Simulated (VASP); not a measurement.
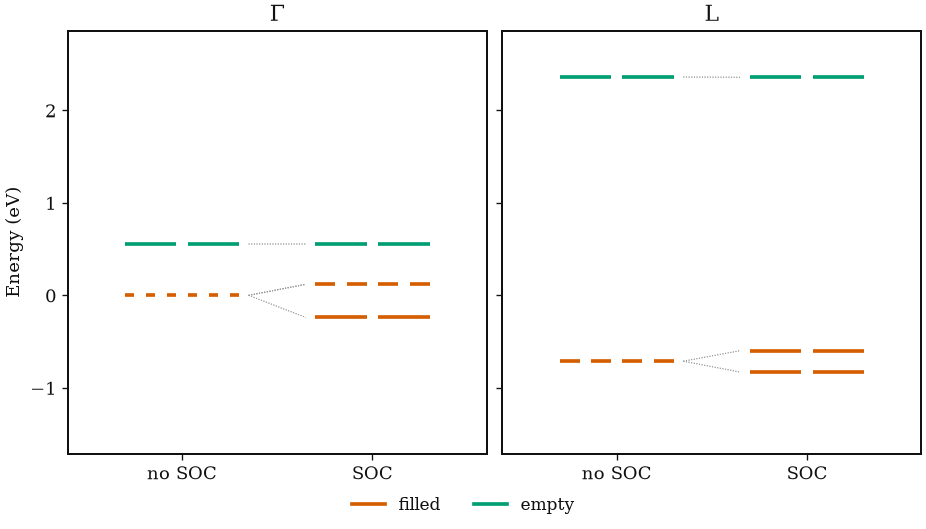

Levels at Γ and L, each bar one state with spin counted. Zero is the valence top without spin-orbit coupling, and the two sets are aligned on the mean of the six top valence states at Γ.

System: zincblende CdSe, space group F-43m (No. 216), 2 atoms in the primitive cell, relaxed with r2SCAN; cubic a = 6.136 Å. Run without spin-orbit coupling: PBE, VASP PAW recommended PBE set, 8×8×8 k mesh, 520 eV cutoff, Fermi-Dirac smearing of 0.02 eV (VASP 6.6.1). Run with it: PBE, VASP PAW recommended PBE set, 8×8×8 k mesh, 520 eV cutoff, Fermi-Dirac smearing of 0.02 eV (VASP 6.6.1). Neither carries moments.

Q: How does spin-orbit coupling split the valence top at Γ?

A: The threefold valence top at Γ (six states with spin) splits into a fourfold level on top and a twofold one 0.36 eV below it, the split-off level.

Q: What happens to the direct gaps?

A: The vertical gap goes from 0.55 to 0.44 eV at Γ and from 3.07 to 2.96 eV at L. A third of the splitting is 0.12 eV, which accounts for the change at Γ: the fourfold level rises by about that much.

Q: And the smallest gap over all k points computed?

A: It narrows from 0.55 eV (valence top at Γ, conduction bottom at Γ) to 0.44 eV.

LDA, GGA and most meta-GGA functionals understate gaps. The usual form of CdSe is wurtzite, though both occur.

Of two timed runs behind this (inputs of 2 atoms), the shorter took 28 s of wall time and the longer 3 min, on one MPI rank of Intel Xeon Platinum 8488C. Of these: PBE single point, 28 s. Launch command of the longer: `mpirun -np 1 vasp_ncl`. The hosts were shared with other jobs.
